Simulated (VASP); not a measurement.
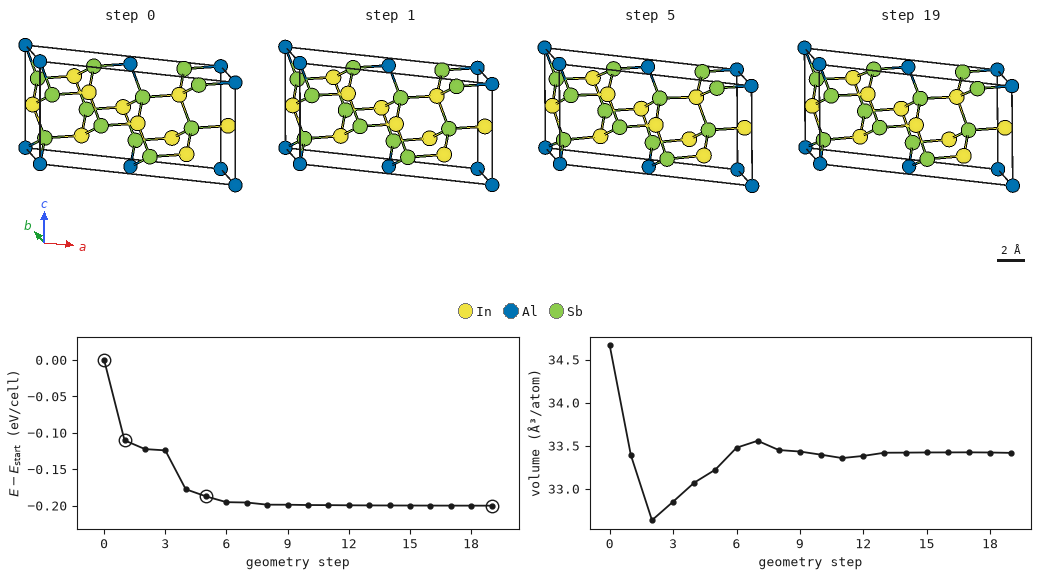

Frames of a relaxation of a crystal of AlIn₃Sb₄ (a generated structure, set up in Cm), marked on the history of the run. A ball-and-stick model of the conventional cell (2 times the calculation's cell), seen slightly off an axis. Lengths and directions refer to the drawn axes.

The run lets cell and atoms move.

Computed with Kohn-Sham DFT of a periodic cell, PBEsol, VASP PAW PBE potentials, recommended (VASP 6.6.1).

Input file:
```
SYSTEM = AlIn3Sb4
  PREC = Accurate
  ENCUT = 600
  EDIFF = 1E-6
  ISMEAR = 0
  SIGMA = 0.02
  LREAL = .FALSE.
  LASPH = .TRUE.
  NELM = 60
  ALGO = Normal
  ISIF = 3
  LWAVE = .FALSE.
  LCHARG = .FALSE.
  GGA = PS
  IBRION = 2
  NSW = 60
  EDIFFG = -0.01
  KPAR = 2
```

Run as
```bash
cat potpaw_PBE.64/In_d/POTCAR potpaw_PBE.64/Al/POTCAR potpaw_PBE.64/Sb/POTCAR > POTCAR
mpirun -np 2 vasp_std > vasp.out
```

### What happens along the run?

After 19 geometry steps the energy has fallen by 0.200 eV per cell of the calculation. The largest force component goes from 0.75 to 0.0075 eV/Å. The pressure goes from −1.19 to 0.01 GPa. A Sb atom moves most relative to the cell: 0.13 Å along [−1 0 −3]. Largest moves by element: Sb 0.13 Å, In 0.05 Å, Al 0.02 Å. The volume changes by −3.6 %, with a 15.294 → 15.094 Å (−1.3 %), b 4.611 → 4.652 Å (+0.9 %), c 7.987 → 7.751 Å (−3.0 %), β 100.0° → 100.8°. Among the contacts that change: Al–Sb 2.824 → 2.663 Å, Al–Sb 2.824 → 2.727 Å, In–Sb 2.824 → 2.805 Å, In–Sb 2.824 → 2.840 Å. Among the angles between lasting bonds that change: Sb–Al–Sb 109.5° → 117.1°, Al–Sb–Al 109.5° → 117.1°, In–Sb–In 109.5° → 104.7°. The space group stays Cm (No. 8). It ran on 2 threads of Intel(R) Xeon(R) Platinum 8375C CPU @ 2.90GHz (Ice Lake), with other jobs on the host. From step 0 to 1: Sb atoms move most (0.04 Å), volume −3.7 %, energy −0.110 eV per cell of the calculation. From step 1 to 5: a Sb atom moves most (0.09 Å), volume −0.5 %, energy −77.0 meV per cell of the calculation. From step 5 to 19: an In atom moves most (0.04 Å), volume +0.6 %, energy −12.7 meV per cell of the calculation.

```json
{"step": "0", "E − E(0), meV/atom": "0.00", "largest force component, eV/Å": "0.7525", "pressure, GPa": "-1.19", "volume, Å³/atom": "34.665"}
{"step": "1", "E − E(0), meV/atom": "-13.78", "largest force component, eV/Å": "0.6330", "pressure, GPa": "0.14", "volume, Å³/atom": "33.392"}
{"step": "2", "E − E(0), meV/atom": "-15.28", "largest force component, eV/Å": "0.5698", "pressure, GPa": "1.00", "volume, Å³/atom": "32.636"}
{"step": "3", "E − E(0), meV/atom": "-15.50", "largest force component, eV/Å": "0.5906", "pressure, GPa": "0.70", "volume, Å³/atom": "32.852"}
{"step": "4", "E − E(0), meV/atom": "-22.16", "largest force component, eV/Å": "0.2079", "pressure, GPa": "0.34", "volume, Å³/atom": "33.072"}
{"step": "5", "E − E(0), meV/atom": "-23.40", "largest force component, eV/Å": "0.2393", "pressure, GPa": "0.19", "volume, Å³/atom": "33.224"}
{"step": "6", "E − E(0), meV/atom": "-24.39", "largest force component, eV/Å": "0.1090", "pressure, GPa": "-0.06", "volume, Å³/atom": "33.478"}
{"step": "7", "E − E(0), meV/atom": "-24.45", "largest force component, eV/Å": "0.1079", "pressure, GPa": "-0.16", "volume, Å³/atom": "33.558"}
{"step": "8", "E − E(0), meV/atom": "-24.82", "largest force component, eV/Å": "0.0277", "pressure, GPa": "-0.04", "volume, Å³/atom": "33.451"}
{"step": "9", "E − E(0), meV/atom": "-24.83", "largest force component, eV/Å": "0.0346", "pressure, GPa": "-0.02", "volume, Å³/atom": "33.434"}
{"step": "10", "E − E(0), meV/atom": "-24.88", "largest force component, eV/Å": "0.0281", "pressure, GPa": "0.02", "volume, Å³/atom": "33.397"}
{"step": "11", "E − E(0), meV/atom": "-24.90", "largest force component, eV/Å": "0.0219", "pressure, GPa": "0.08", "volume, Å³/atom": "33.358"}
{"step": "12", "E − E(0), meV/atom": "-24.93", "largest force component, eV/Å": "0.0176", "pressure, GPa": "0.05", "volume, Å³/atom": "33.383"}
{"step": "13", "E − E(0), meV/atom": "-24.94", "largest force component, eV/Å": "0.0176", "pressure, GPa": "0.00", "volume, Å³/atom": "33.420"}
{"step": "14", "E − E(0), meV/atom": "-24.96", "largest force component, eV/Å": "0.0164", "pressure, GPa": "0.00", "volume, Å³/atom": "33.421"}
{"step": "15", "E − E(0), meV/atom": "-24.97", "largest force component, eV/Å": "0.0160", "pressure, GPa": "0.00", "volume, Å³/atom": "33.423"}
{"step": "16", "E − E(0), meV/atom": "-24.97", "largest force component, eV/Å": "0.0114", "pressure, GPa": "0.00", "volume, Å³/atom": "33.423"}
{"step": "17", "E − E(0), meV/atom": "-24.98", "largest force component, eV/Å": "0.0127", "pressure, GPa": "0.00", "volume, Å³/atom": "33.424"}
{"step": "18", "E − E(0), meV/atom": "-24.98", "largest force component, eV/Å": "0.0089", "pressure, GPa": "0.00", "volume, Å³/atom": "33.422"}
{"step": "19", "E − E(0), meV/atom": "-24.99", "largest force component, eV/Å": "0.0075", "pressure, GPa": "0.01", "volume, Å³/atom": "33.418"}
```

The PBEsol cell relaxation behind this (8 atoms in its input) took 11 min of wall time on 2 MPI ranks of Intel Xeon Platinum 8375C (Ice Lake). The machine was shared with other jobs, which can slow a run.
